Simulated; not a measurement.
Run report: SiC, GW calculation

- system: SiC (2 atoms in the cell)
- method: G0W0 on PBE, plane waves, PAW, no spin polarisation

The structure was built on a prototype by a generator. The geometry comes from this level: r2SCAN. It belongs to a series of runs on one base structure; here: frequency model. Figures and captions count atoms from 1; the log counts them from 0 in places.

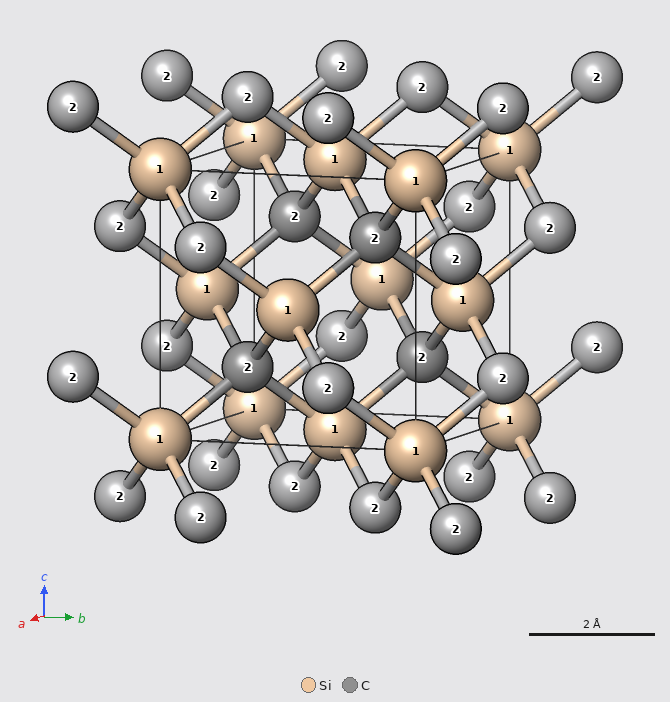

**Figure 1.** The structure as given in the input (ball-and-stick view of the cell 4 times as large as that of the calculation, set on its symmetry axes, seen slightly off an axis; neighbours outside the cell are drawn fainter; atoms are numbered from 1 in the order of the input). Near neighbours in the crystal (not all of them lie inside the picture): Si has 4 C at 1.89 Å; C has 4 Si at 1.89 Å.

Summary:

- outcome: converged
- space group (tolerance 0.01 Å): F-43m (216)
- electrons treated: 8
- free energy: −887.1459 eV
- Fermi energy: 9.504 eV
- gap on the k-point mesh: 1.35 eV
- quasiparticle gap on the mesh: 2.10 eV
- hardware: 2 threads of Intel Xeon (Granite Rapids), 64 GiB of memory available, shared host
- wall time: 7.5 s (CPU time 12 s)
- peak memory: 0.41 GiB

Notes:

The GW levels are not extrapolated in basis or mesh.

Input:
```yaml
crystal:
  lattice:
    - [0.0, 2.1780523454, 2.1780523454]
    - [2.1780523454, 0.0, 2.1780523454]
    - [2.1780523454, 2.1780523454, 0.0]
  atoms:
    - { symbol: Si, position: [0.0, 0.0, 0.0] }
    - { symbol: C, position: [0.25, 0.25, 0.25] }
kpoints:
  mp_grid: { grid: [6, 6, 6] }
hamiltonian:
  xc: pbe
scf:
  occupations: { method: fixed }
gw:
  n_empty_bands: 77
  ecut_chi: 140
  qp_bands: [v2, c2]
  qp_kpoints: band_edges
  screening: { model: godby_needs }
```

Launch command:
```bash
dft run input.yaml --threads 2 --pin off --max-ram 3686MiB --backend cpu --events-out ev --progress --plain --runs-dir out
```

The program's output:
```
Engine: dft, x86_64-unknown-linux-gnu
Pseudopotentials: kind: paw
Pseudopotential: Si, paw, valence charge 4, recommended cutoff 420 eV (normal), Si.paw
Pseudopotential: C, paw, valence charge 4, recommended cutoff 420 eV (normal), C.paw
Functional definition: PBE
  parameter kappa = 0.804
  parameter beta = 0.06672455060314922
  exchange = pbe_x(kappa = kappa, mu = beta*pi^2/3)
  correlation = pbe_c(beta = beta)
Crystal: 2 atoms, lattice volume = 20.665 Å³
Basis set: ecut = 420 eV, 411 PW (Γ)
Bands: 8, of which v1, the nominal top of the filled ones, is band 4 counted from 1 (3 counted from 0)
Symmetry: 24 space group operations
Space group: F-43m (ITA 216), of the structure as read, at distance tolerance 2.7e-5 Å
k-points: 16 of 216 (time reversal used)
Non-local potential: Si, projectors of the file, l = 0: 2, l = 1: 2, l = 2: 2
Non-local potential: C, projectors of the file, l = 0: 2, l = 1: 2, l = 2: 1
PAW form: soft (Blöchl's): semilocal exchange-correlation on the pseudo side does not see the compensation charge
PAW one-centre angular grid: Si, 110 points (default); XC on 64 Gauss nodes
PAW one-centre angular grid: C, 110 points (default); XC on 64 Gauss nodes
Initial density: superposition of atomic densities (neutral atoms: chi_scale 0, normalization atom), corrected by the library's trained network
Initial wavefunctions: pseudopotential atomic-orbital guess
Functional: x = pbe(κ = 0.804, μ = 0.2195149727645171), c = pbe(β = 0.06672455060314922)
SCF iter   1: F=—  HF=-887.145755 eV  |F-HF|=—  |Δ(HF+E_count)|=         —  Δρ=1.81e-3  dr2=6.10e-4  ethr=1.77e-3  ⟨swp⟩=4.5  Hψ=898  notcnv=0  defer=23
preconditioner: auto → none  [insulator: Δε(μ)=1.335 eV  Ē_g=14.051 eV  n_scr=0 (ndim 8)  ℏωp=23.1 eV  f_vac=0.000  ε∞_Penn≈3.7]
SCF iter   2: F=—  HF=-887.145832 eV  |F-HF|=—  |Δ(HF+E_count)|=   7.63e-5  Δρ=7.12e-4  dr2=5.84e-5  ethr=7.63e-6  ⟨swp⟩=2.2  Hψ=350  notcnv=0  defer=27
SCF iter   3: F=—  HF=-887.145848 eV  |F-HF|=—  |Δ(HF+E_count)|=   1.66e-5  Δρ=3.36e-4  dr2=4.70e-6  ethr=7.30e-7  ⟨swp⟩=2.8  Hψ=195  notcnv=0  defer=17
SCF iter   4: F=—  HF=-887.145874 eV  |F-HF|=—  |Δ(HF+E_count)|=   2.55e-5  Δρ=3.89e-5  dr2=2.88e-7  ethr=5.87e-8  ⟨swp⟩=2.0  Hψ=198  notcnv=0  defer=29
iter 5 did not close the SCF: its close was put off for the readings that it lacked (scf_convergence_deferred on its scf_iter line)
SCF iter   5: F=-887.145874 eV  HF=-887.145874 eV  |F-HF|=1.94e-9  |Δ(HF+E_count)|=   7.72e-8  Δρ=3.45e-6  dr2=1.18e-9  ethr=3.59e-9  ⟨swp⟩=2.3  Hψ=185  notcnv=0  defer=29
SCF iter   6: F=-887.145874 eV  HF=-887.145874 eV  |F-HF|=2.61e-12  |Δ(HF+E_count)|=   2.40e-9  Δρ=2.26e-7  dr2=6.57e-12  ethr=1.48e-11  ⟨swp⟩=3.4  Hψ=660  notcnv=0
SCF 1 converged in 6 iterations: F = -887.145874 eV  dr2 = 6.57e-12
  greatest PAW one-centre occupation: 0.645 electrons in one spin orbital (limit 2), on the C atom at site 1 (counted from 0), in its partial waves of l = 0
```

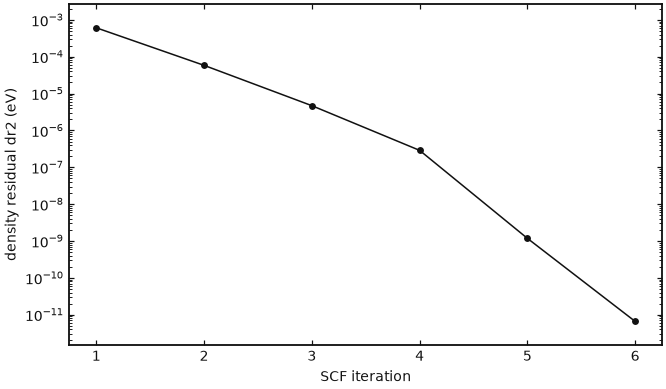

**Figure 2.** Convergence of the self-consistent field: density residual dr2 against the SCF iteration. The residual falls at every step.

```
NSCF: frozen V_eff on 16 k-points
G₀W₀ screening: q 1/16
G₀W₀ screening: q 2/16 (q-point 6)
G₀W₀ screening: q 3/16 (q-point 7)
G₀W₀ screening: q 4/16 (q-point 8)
G₀W₀ screening: q 5/16 (q-point 11)
G₀W₀ screening: q 6/16 (q-point 14)
G₀W₀ screening: q 7/16 (q-point 15)
G₀W₀ screening: q 8/16 (q-point 9)
G₀W₀ screening: q 9/16 (q-point 12)
G₀W₀ screening: q 10/16 (q-point 16)
G₀W₀ screening: q 11/16 (q-point 2)
G₀W₀ screening: q 12/16 (q-point 3)
G₀W₀ screening: q 13/16 (q-point 5)
G₀W₀ screening: q 14/16 (q-point 10)
G₀W₀ screening: q 15/16 (q-point 4)
G₀W₀ screening: q 16/16 (q-point 13)
G₀W₀ self-energy: k 1/9
G₀W₀ self-energy: k 2/9
G₀W₀ self-energy: k 3/9
G₀W₀ self-energy: k 4/9
G₀W₀ self-energy: k 5/9
G₀W₀ self-energy: k 6/9
G₀W₀ self-energy: k 7/9
G₀W₀ self-energy: k 8/9
G₀W₀ self-energy: k 9/9
NSCF: frozen V_eff on 1 k-points
NSCF: frozen V_eff on 1 k-points
SCF converged after 6 iterations
Free energy (F): -887.145874 eV
Harris-Foulkes:  -887.145874 eV  (|F-HF|=2.61e-12)
Internal energy: -887.145874 eV  (E = F + TS)
E sigma→0 (E₀):  -887.145874 eV
Fermi energy:    9.503569 eV
--- Per-component energies (eV) ---
  E_band       = 28.851221
  E_kinetic    = 135.863072
  E_local      = -104.404238  (includes V_loc(G=0)·N_el)
  E_nonlocal   = 51.850037
  E_hartree    = 32.089759
  E_xc         = -105.529219
  E_vxc        = -109.404364  (∫ρ·V_xc dr)
  E_paw        = -612.107611  (= ΣΔE_a)
  E_vpaw       = -9.232796  (= ΣTr[D̂ρ^β])
  E_aug_tail   = 0.000014  (compensation charges beyond the density's cutoff)
  E_ewald      = -284.907687
  E_smearing   = -0.000000  (= −TS)
  E_closure    = -0.000000  (closes the sum)
  Σ components = -887.145874   (vs F -887.145874, Δ=0.00e0)
--- Band table (eV; the first three rows and the last of 16) ---
  k-point 0: bands = ["-5.9139", "9.5036", "9.5036", "9.5036", "15.7312", "16.8158", "16.8158", "16.8158"]
  k-point 1: bands = ["-5.3739", "7.1306", "9.1736", "9.1736", "15.8469", "17.3332", "17.3332", "17.8576"]
  k-point 2: bands = ["-3.8452", "3.3221", "8.6589", "8.6589", "15.1917", "17.1485", "17.1485", "19.4185"]
  k-point 15: bands = ["-0.7170", "2.2080", "4.9906", "5.1157", "13.4940", "16.5997", "20.3351", "21.7175"]
--- G₀W₀: ω_p = 23.1039 eV, 216 q-points, 77 empty bands' worth ---
  eigenvalues of the whole cell's RPA ε∞ on this k-mesh (on a slab, of 1 + 4πα/V) = 7.1446, 7.1446, 7.1446; static W/v taken at q = 0 is 0.139965
  GN-PPA: 360332/1318233 pairs with Re ω̃² < 0 across q-mesh
  bands read: the sum over 81 bands ends inside a degenerate multiplet in 3 slots, whose members it reads at an even weight; the widest, k=0: bands 80 to 82 (counted from 1) at 2/3 each
  gw.qp_kpoints: band_edges: 9 of 16 stored k-points solved, in 1 pass; an edge of the gap read off the rows below is read off those points alone
    valence top: of the k-points left out ik 7 came nearest to being solved in a further pass, in band 4 (counted from 1, as in the quasiparticle table): it holds the edge there only if its correction is more favourable than any solved in that band by at least 1.152 eV; those differ by 0.268 eV
    conduction bottom: of the k-points left out ik 10 came nearest to being solved in a further pass, in band 5 (counted from 1, as in the quasiparticle table): it holds the edge there only if its correction is more favourable than any solved in that band by at least 1.373 eV; those differ by 0.392 eV
    ik  band        ε_KS         Σx   Σc(E_QP)       V_xc       Z   E_QP_lin       E_QP  E_QP is
     0     3      9.5036   -18.3553     2.1314   -15.7308  0.7938     9.0093     9.0105  root
     0     4      9.5036   -18.3553     2.1314   -15.7308  0.7938     9.0093     9.0105  root
     0     5     15.7312    -9.6176    -5.2256   -15.4183  0.7931    16.3083    16.3062  root
     0     6     16.8158    -8.0614    -5.1405   -13.8611  0.8074    17.4778    17.4751  root
     1     3      9.1736   -18.3844     2.2069   -15.6556  0.7932     8.6504     8.6518  root
     1     4      9.1736   -18.3844     2.2069   -15.6556  0.7932     8.6504     8.6518  root
     1     5     15.8469    -8.8247    -5.0775   -14.4825  0.8027    16.4293    16.4272  root
     1     6     17.3332    -7.8689    -5.3167   -13.8715  0.8035    18.0221    18.0190  root
     2     3      8.6589   -18.5393     2.3665   -15.6062  0.7916     8.0906     8.0923  root
     2     4      8.6589   -18.5393     2.3665   -15.6062  0.7916     8.0906     8.0923  root
     2     5     15.1917    -8.9851    -4.8889   -14.4396  0.8069    15.7593    15.7573  root
     2     6     17.1485    -7.0357    -5.2542   -12.9203  0.8069    17.7814    17.7788  root
     3     3      8.4497   -18.6320     2.4393   -15.6088  0.7908     7.8640     7.8659  root
     3     4      8.4497   -18.6320     2.4393   -15.6088  0.7908     7.8640     7.8659  root
     3     5     14.9400    -9.1314    -4.8290   -14.5240  0.8076    15.5054    15.5036  root
     3     6     16.7311    -6.7774    -5.1338   -12.5042  0.8102    17.3264    17.3242  root
     4     3      8.3945   -18.2753     2.3976   -15.2822  0.7917     7.7971     7.7990  root
     4     4      8.3945   -18.2753     2.3976   -15.2822  0.7917     7.7971     7.7990  root
     4     5     15.0479    -7.8070    -4.8123   -13.1213  0.8121    15.5514    15.5499  root
     4     6     16.8450    -8.5966    -5.3442   -14.6315  0.7957    17.5387    17.5357  root
     6     3      6.7272   -18.5452     2.8545   -14.9792  0.7855     6.0126     6.0158  root
     6     4      7.7502   -18.5009     2.6029   -15.2520  0.7893     7.1019     7.1043  root
     6     5     14.3406    -7.1445    -4.7054   -12.3144  0.8138    14.8063    14.8051  root
     6     6     17.3312    -8.2072    -5.3045   -14.1783  0.7993    18.0007    17.9978  root
     8     3      7.0667   -18.1146     2.6973   -14.7206  0.7883     6.3670     6.3699  root
     8     4      9.1266   -18.5400     2.2292   -15.7891  0.7928     8.6035     8.6049  root
     8     5     16.5385    -7.8574    -5.1714   -13.6761  0.8034    17.1885    17.1857  root
     8     6     17.0906    -8.5303    -5.4072   -14.5577  0.7957    17.7135    17.7109  root
     9     3      6.8921   -18.4845     2.8571   -14.9079  0.7862     6.1693     6.1726  root
     9     4      6.8921   -18.4845     2.8571   -14.9079  0.7862     6.1693     6.1726  root
     9     5     12.1381    -7.1453    -4.2549   -11.7243  0.8190    12.4627    12.4622  root
     9     6     14.7176    -7.2076    -4.6191   -12.3108  0.8204    15.2030    15.2018  root
    12     3      6.3130   -18.5980     3.0354   -14.8014  0.7836     5.5481     5.5518  root
    12     4      6.3130   -18.5980     3.0354   -14.8014  0.7836     5.5481     5.5518  root
    12     5     10.8559    -7.1432    -3.9526   -11.3506  0.8208    11.1110    11.1107  root
    12     6     13.8284    -7.4344    -4.4430   -12.3194  0.8232    14.2713    14.2703  root
```

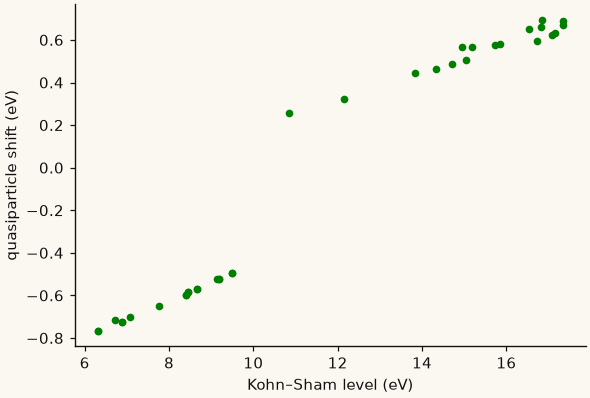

**Figure 3.** Quasiparticle corrections (linearised) against the Kohn–Sham levels, for the bands and k-points computed. On this mesh the gap goes from 1.35 to 2.10 eV.

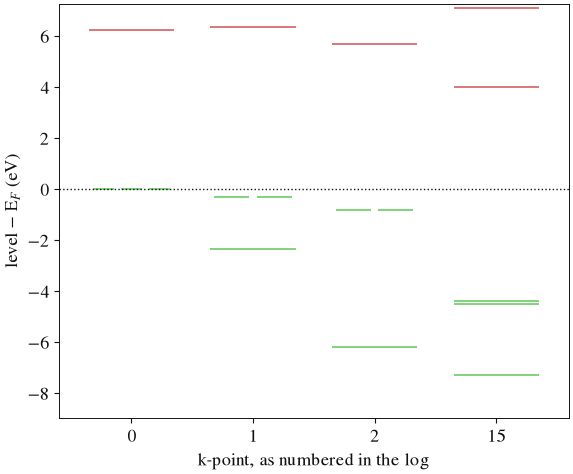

**Figure 4.** Kohn–Sham levels near the Fermi level (dotted) at the few k-points that the log prints; levels within 0.02 eV of each other stand side by side. Among these points the highest filled and lowest empty levels are 3.99 eV apart; the gap on the full mesh, 1.35 eV, has an edge at a point that isn't printed.
